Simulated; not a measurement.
## Run report: CdS, single-point calculation

The run: single-point calculation of CdS (P6₃/mmc, 4 atoms in the cell). Method and program: DFT, PBE, plane waves, PAW, no spin polarisation.

The structure was built on a prototype by a generator. The geometry comes from this level: r2SCAN. Figures and captions count atoms from 1; the log counts them from 0 in places.

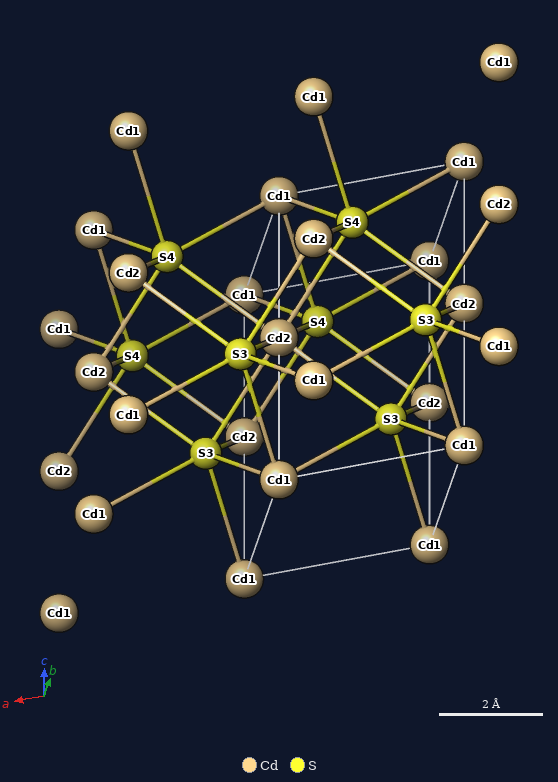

**Figure 1.** The structure as given in the input (ball-and-stick view of the cell of the calculation, repeated 2 × 2 × 1, seen at an oblique angle; atoms are numbered from 1 in the order of the input). An atom can appear more than once, as a periodic image. Near neighbours in the periodic cell (some may lie outside the picture): Cd has 6 S at 2.74 Å; S has 6 Cd at 2.74 Å.

Input file:
```yaml
crystal:
  lattice:
    - [3.841041574, 0.0, 0.0]
    - [-1.920520787, 3.3264395801, 0.0]
    - [0.0, 0.0, 6.4452706236]
  atoms:
    - { symbol: Cd, position: [0.0, 0.0, 0.0] }
    - { symbol: Cd, position: [0.0, 0.0, 0.5] }
    - { symbol: S, position: [0.3333333333, 0.6666666667, 0.25] }
    - { symbol: S, position: [0.6666666667, 0.3333333333, 0.75] }
kpoints:
  mp_grid: { grid: [6, 6, 4] }
hamiltonian:
  xc: pbe
scf:
  occupations: { method: fixed }
  n_extra_bands: 5
output:
  forces: true
  stress: true
  eigenvalues: true
  write_density: true
  write_potential: true
  elf: true
  volumetric_format: npy
```

Run on 4 threads of Arm Neoverse V1, 112 GiB of memory available, shared host.

Launched with:
```bash
dft run input.yaml --threads 4 --pin off --max-ram 3686MiB --backend cpu --events-out ev --progress --plain --runs-dir out
```

The program's output:
```
scf.n_extra_bands = 5 over 26 filled bands (N_el = 52.0): the run solves 31 bands
Engine: dft, aarch64-unknown-linux-gnu
Pseudopotentials: kind: paw
Pseudopotential: Cd, paw, valence charge 20, recommended cutoff 420 eV (normal), Cd.paw
Pseudopotential: S, paw, valence charge 6, recommended cutoff 420 eV (normal), S.paw
Functional definition: PBE
  parameter kappa = 0.804
  parameter beta = 0.06672455060314922
  exchange = pbe_x(kappa = kappa, mu = beta*pi^2/3)
  correlation = pbe_c(beta = beta)
Crystal: 4 atoms, lattice volume = 82.351 Å³
Basis set: ecut = 420 eV, 1629 PW (Γ), exchange–correlation on 54×54×90 points (8 copies of the dense FFT grid, shifted against one another)
Bands: 31, of which v1, the nominal top of the filled ones, is band 26 counted from 1 (25 counted from 0)
Symmetry: 24 space group operations
Space group: P63/mmc (ITA 194), of the structure as read, at distance tolerance 4.4e-5 Å
k-points: 21 of 144
Non-local potential: Cd, projectors of the file, l = 0: 3, l = 1: 2, l = 2: 2, l = 3: 1
Non-local potential: S, projectors of the file, l = 0: 2, l = 1: 2, l = 2: 2
PAW form: soft (Blöchl's): semilocal exchange-correlation on the pseudo side does not see the compensation charge
PAW one-centre angular grid: Cd, 590 points (default); XC on 64 Gauss nodes
PAW one-centre angular grid: S, 110 points (default); XC on 64 Gauss nodes
Initial density: superposition of atomic densities (neutral atoms: chi_scale 0, normalization atom), corrected by the library's trained network
Initial wavefunctions: pseudopotential atomic-orbital guess
Functional: x = pbe(κ = 0.804, μ = 0.2195149727645171), c = pbe(β = 0.06672455060314922)
SCF iter   1: F=—  HF=-18314.935384 eV  |F-HF|=—  |Δ(HF+E_count)|=         —  Δρ=1.37e-3  dr2=1.95e-3  ethr=1.77e-3  ⟨swp⟩=4.5  Hψ=2172  notcnv=0  defer=62
preconditioner: auto → Resta (q_TF=auto, 2.527 Å⁻¹)  ε∞=5.7  [insulator: Δε(μ)=0.655 eV  Ē_g=11.314 eV  n_scr=22 (ndim 8)  ℏωp=24.6 eV  f_vac=0.019  ε∞_Penn≈5.7]
SCF iter   2: F=—  HF=-18314.935712 eV  |F-HF|=—  |Δ(HF+E_count)|=   3.28e-4  Δρ=7.04e-4  dr2=5.07e-4  ethr=3.75e-6  ⟨swp⟩=2.0  Hψ=1235  notcnv=0  defer=63
SCF iter   3: F=—  HF=-18314.935671 eV  |F-HF|=—  |Δ(HF+E_count)|=   4.07e-5  Δρ=1.79e-4  dr2=4.75e-5  ethr=9.75e-7  ⟨swp⟩=2.0  Hψ=1020  notcnv=0  defer=63
SCF iter   4: F=—  HF=-18314.935610 eV  |F-HF|=—  |Δ(HF+E_count)|=   6.11e-5  Δρ=6.65e-5  dr2=3.32e-6  ethr=9.14e-8  ⟨swp⟩=2.0  Hψ=1008  notcnv=0  defer=23
SCF iter   5: F=—  HF=-18314.935611 eV  |F-HF|=—  |Δ(HF+E_count)|=   1.03e-6  Δρ=2.77e-5  dr2=4.37e-7  ethr=6.38e-9  ⟨swp⟩=2.0  Hψ=995  notcnv=0  defer=23
SCF iter   6: F=-18314.935611 eV  HF=-18314.935611 eV  |F-HF|=4.33e-8  |Δ(HF+E_count)|=   7.99e-8  Δρ=5.20e-6  dr2=1.67e-8  ethr=1.92e-10  ⟨swp⟩=12.4  Hψ=4624  notcnv=0
SCF 1 converged in 6 iterations: F = -18314.935611 eV  dr2 = 1.67e-8
  greatest PAW one-centre occupation: 1.000 electrons in one spin orbital (limit 2), on the Cd atom at site 1 (counted from 0), in its partial waves of l = 0
```

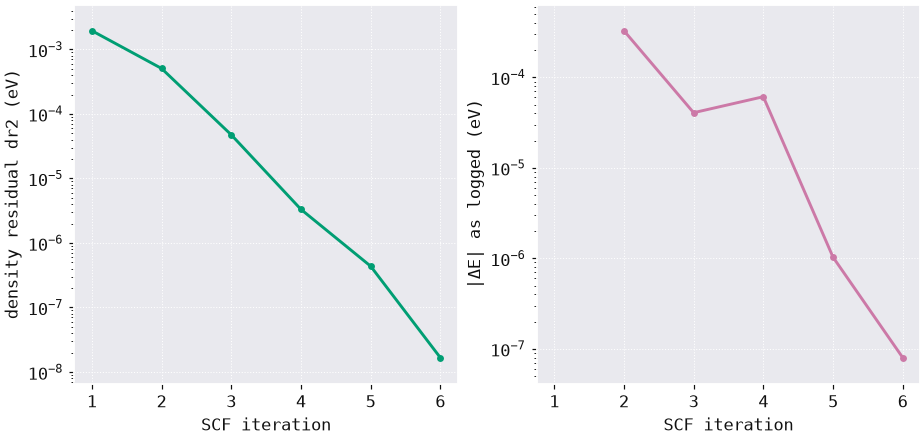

**Figure 2.** Convergence of the self-consistent field: density residual dr2 and size of the energy change against the SCF iteration. The residual falls at every step.

```
SCF converged after 6 iterations
Free energy (F): -18314.935611 eV
Harris-Foulkes:  -18314.935611 eV  (|F-HF|=4.33e-8)
Internal energy: -18314.935611 eV  (E = F + TS)
E sigma→0 (E₀):  -18314.935611 eV
Fermi energy:    9.652683 eV
--- Per-component energies (eV) ---
  E_band       = -885.905654
  E_kinetic    = 1223.089969
  E_local      = -7214.454447  (includes V_loc(G=0)·N_el)
  E_nonlocal   = 126.344357
  E_hartree    = 3345.192616
  E_xc         = -547.296186
  E_vxc        = -617.670749  (∫ρ·V_xc dr)
  E_paw        = -9369.335409  (= ΣΔE_a)
  E_vpaw       = -1093.603408  (= ΣTr[D̂ρ^β])
  E_aug_tail   = 0.000032  (compensation charges beyond the density's cutoff)
  E_ewald      = -5878.476543
  E_smearing   = -0.000000  (= −TS)
  E_closure    = 0.000000  (closes the sum)
  Σ components = -18314.935611   (vs F -18314.935611, Δ=0.00e0)
--- Forces (eV/Å), atoms counted from 1 ---
  atom   1  Cd    -0.00000000    -0.00000000     0.00000000
  atom   2  Cd     0.00000000     0.00000000     0.00000000
  atom   3  S      0.00000000     0.00000000     0.00000000
  atom   4  S      0.00000000    -0.00000000     0.00000000
  max |Σ_I F_I| component: 6.16e-32 eV/Å
--- Stress (GPa, compression-positive) ---
        1.831663      -0.000000       0.000000
       -0.000000       1.831663       0.000000
        0.000000       0.000000       1.641706
  P = ⅓ Tr σ = 1.7683 GPa (17.683 kbar)
--- Band table (eV; the first three rows and the last of 21) ---
  k-point 0: bands = ["-92.0130", "-92.0125", "-53.1006", "-53.0879", "-53.0867", "-53.0867", "-53.0857", "-53.0857", "-3.1746", "-2.1034", "1.5578", "1.6133", "1.6133", "1.9165", "1.9483", "1.9483", "1.9599", "1.9599", "2.2099", "2.2099", "4.7846", "8.7134", "8.8680", "8.8680", "9.6527", "9.6527", "10.2916", "13.0769", "16.3479", "16.3479", "16.8023"]
  k-point 1: bands = ["-92.0129", "-92.0125", "-53.0987", "-53.0898", "-53.0865", "-53.0865", "-53.0858", "-53.0858", "-3.0468", "-2.2998", "1.6369", "1.6701", "1.6701", "1.9166", "1.9199", "1.9199", "1.9745", "1.9745", "2.1539", "2.1539", "5.1186", "7.5671", "8.9958", "8.9958", "9.5508", "9.5508", "11.4282", "13.1287", "16.4316", "16.4391", "16.4391"]
  k-point 2: bands = ["-92.0127", "-92.0127", "-53.0942", "-53.0942", "-53.0862", "-53.0862", "-53.0862", "-53.0862", "-2.7057", "-2.7057", "1.8036", "1.8036", "1.8036", "1.8036", "1.8097", "1.8097", "2.0491", "2.0491", "2.0491", "2.0491", "6.1172", "6.1172", "9.2863", "9.2863", "9.2863", "9.2863", "12.7180", "12.7180", "16.3982", "16.3982", "16.8285"]
  k-point 20: bands = ["-92.0127", "-92.0127", "-53.0941", "-53.0941", "-53.0872", "-53.0872", "-53.0871", "-53.0871", "-2.0988", "-2.0988", "1.6726", "1.6726", "1.9625", "1.9625", "1.9756", "1.9756", "2.0764", "2.0764", "2.5643", "2.5643", "5.4230", "5.4230", "6.2988", "6.2988", "9.2924", "9.2924", "13.2357", "13.2357", "14.0324", "14.0324", "17.3268"]
```

File rho_z.tsv:
```
# z_ang	rho[e/angstrom^3]
# format = dft-planar-average/11
# lattice	3.841041574	0.000000000	0.000000000
# lattice	-1.920520787	3.326439580	0.000000000
# lattice	0.000000000	0.000000000	6.445270624
# sites	4
# site	48	0.000000000	0.000000000	0.000000000
# site	48	0.000000000	0.000000000	3.222635312
# site	16	0.000000000	2.217626387	1.611317656
# site	16	1.920520787	1.108813193	4.833952968
0.000000	1.644404e0
0.143228	1.519746e0
0.286456	1.205560e0
0.429685	8.375694e-1
0.572913	5.400747e-1
0.716141	3.674683e-1
0.859369	3.034889e-1
1.002598	2.999106e-1
1.145826	3.146480e-1
1.289054	3.249435e-1
1.432282	3.256285e-1
1.575511	3.232093e-1
1.718739	3.242438e-1
1.861967	3.262413e-1
2.005195	3.210424e-1
2.148424	3.068676e-1
2.291652	2.972035e-1
2.434880	3.247142e-1
2.578108	4.378724e-1
2.721336	6.746877e-1
2.864565	1.019295e0
3.007793	1.378628e0
3.151021	1.612202e0
3.294249	1.612202e0
3.437478	1.378628e0
3.580706	1.019295e0
3.723934	6.746877e-1
3.867162	4.378724e-1
4.010391	3.247142e-1
4.153619	2.972035e-1
4.296847	3.068676e-1
4.440075	3.210424e-1
4.583304	3.262413e-1
4.726532	3.242438e-1
4.869760	3.232093e-1
5.012988	3.256285e-1
5.156216	3.249435e-1
5.299445	3.146480e-1
5.442673	2.999106e-1
5.585901	3.034889e-1
5.729129	3.674683e-1
5.872358	5.400747e-1
6.015586	8.375694e-1
6.158814	1.205560e0
6.302042	1.519746e0
```

File v_z.tsv:
```
# z_ang	v_es[eV]	v_tot[eV]
# format = dft-planar-average/11
# xc	pbe
# density_cutoff_ev	1680
# datasets	Cd=:simpson_from_first_knot:soft	S=:simpson_from_first_knot:soft
# lattice	3.841041574	0.000000000	0.000000000
# lattice	-1.920520787	3.326439580	0.000000000
# lattice	0.000000000	0.000000000	6.445270624
# sites	4
# site	48	0.000000000	0.000000000	0.000000000
# site	48	0.000000000	0.000000000	3.222635312
# site	16	0.000000000	2.217626387	1.611317656
# site	16	1.920520787	1.108813193	4.833952968
0.000000	5.203637e0	-5.820742e0
0.143228	5.391514e0	-5.554673e0
0.286456	5.893094e0	-4.846872e0
0.429685	6.585712e0	-3.881600e0
0.572913	7.340434e0	-2.856774e0
0.716141	8.003816e0	-1.965807e0
0.859369	8.247197e0	-1.582804e0
1.002598	7.861697e0	-1.940895e0
1.145826	7.085100e0	-2.825654e0
1.289054	6.441638e0	-3.737255e0
1.432282	6.129952e0	-4.349448e0
1.575511	6.028864e0	-4.610958e0
1.718739	6.060509e0	-4.523865e0
1.861967	6.250351e0	-4.087176e0
2.005195	6.721511e0	-3.307419e0
2.148424	7.489300e0	-2.346705e0
2.291652	8.129974e0	-1.672266e0
2.434880	8.199541e0	-1.686431e0
2.578108	7.700839e0	-2.374941e0
2.721336	6.961787e0	-3.367046e0
2.864565	6.224419e0	-4.382846e0
3.007793	5.609989e0	-5.245746e0
3.151021	5.251950e0	-5.752312e0
3.294249	5.251950e0	-5.752312e0
3.437478	5.609989e0	-5.245746e0
3.580706	6.224419e0	-4.382846e0
3.723934	6.961787e0	-3.367046e0
3.867162	7.700839e0	-2.374941e0
4.010391	8.199541e0	-1.686431e0
4.153619	8.129974e0	-1.672266e0
4.296847	7.489300e0	-2.346705e0
4.440075	6.721511e0	-3.307419e0
4.583304	6.250351e0	-4.087176e0
4.726532	6.060509e0	-4.523865e0
4.869760	6.028864e0	-4.610958e0
5.012988	6.129952e0	-4.349448e0
5.156216	6.441638e0	-3.737255e0
5.299445	7.085100e0	-2.825654e0
5.442673	7.861697e0	-1.940895e0
5.585901	8.247197e0	-1.582804e0
5.729129	8.003816e0	-1.965807e0
5.872358	7.340434e0	-2.856774e0
6.015586	6.585712e0	-3.881600e0
6.158814	5.893094e0	-4.846872e0
6.302042	5.391514e0	-5.554673e0
```

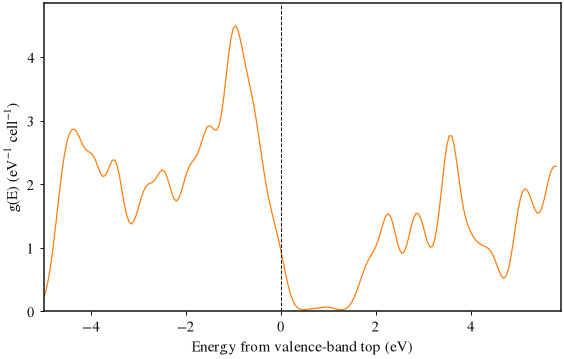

**Figure 3.** Density of states (the curve is built from the levels of the k mesh with Gaussians 0.4 eV wide, which also blur the band edges), with energies from the valence-band top. There is a gap of 0.64 eV on the k-point mesh. Small ripples come from the finite k-point mesh.

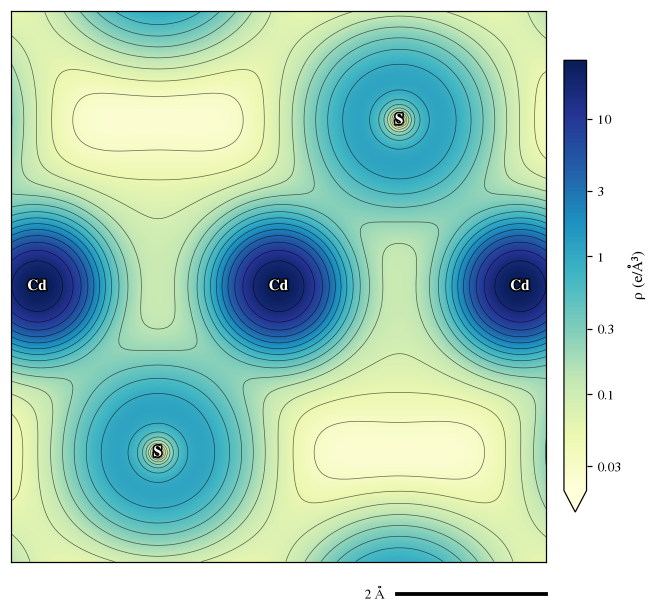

**Figure 4.** Valence charge density (pseudo) on the (110) plane of the conventional cell. Atoms in the plane: Cd and S. Cd–S (2.74 Å): ρ is about 0.28 e/Å³ halfway. Away from the nuclei the density in this plane falls to 0.02 e/Å³ at its lowest. Core electrons are frozen (PAW), so the fields are smoothed inside the atomic spheres.

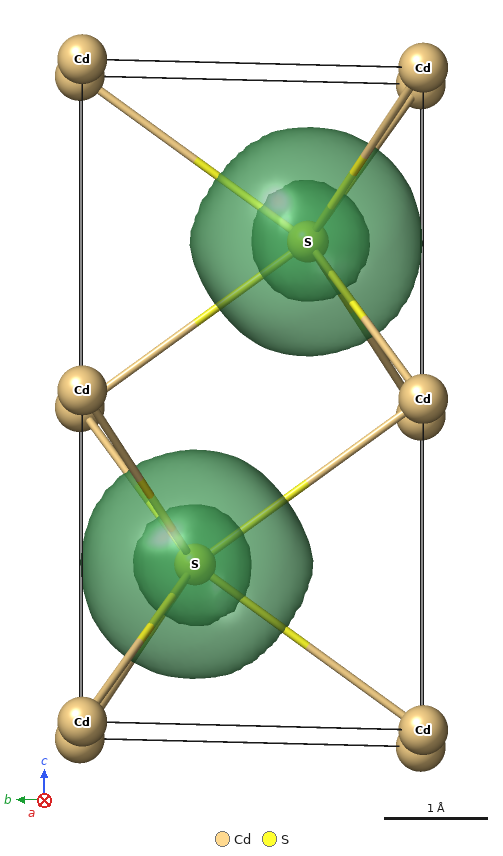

**Figure 5.** Isosurface of the ELF at 0.75 (green), seen at an oblique angle. Only the valence region is drawn (cores and ρ < 0.01 e/Å³ removed). Sticks mark near contacts. The outline is the cell set on symmetry axes. Along the contacts the grid gives the following. Cd–S (2.74 Å): the ELF peaks at about 0.85 in the valence shell of S, 0.8 Å from its nucleus, and drops to about 0.15 between the two atoms.

Key numbers:

```tsv
quantity	value
outcome	converged
space group (tolerance 0.01 Å)	P6₃/mmc (194)
electrons treated	52
free energy	−18314.9356 eV
Fermi energy	9.653 eV
gap on the k-point mesh	0.64 eV
pressure	1.77 GPa
largest force (length of the vector)	under 0.001 eV/Å
wall time	1.2 s (CPU time 4.1 s)
peak memory	0.38 GiB
```
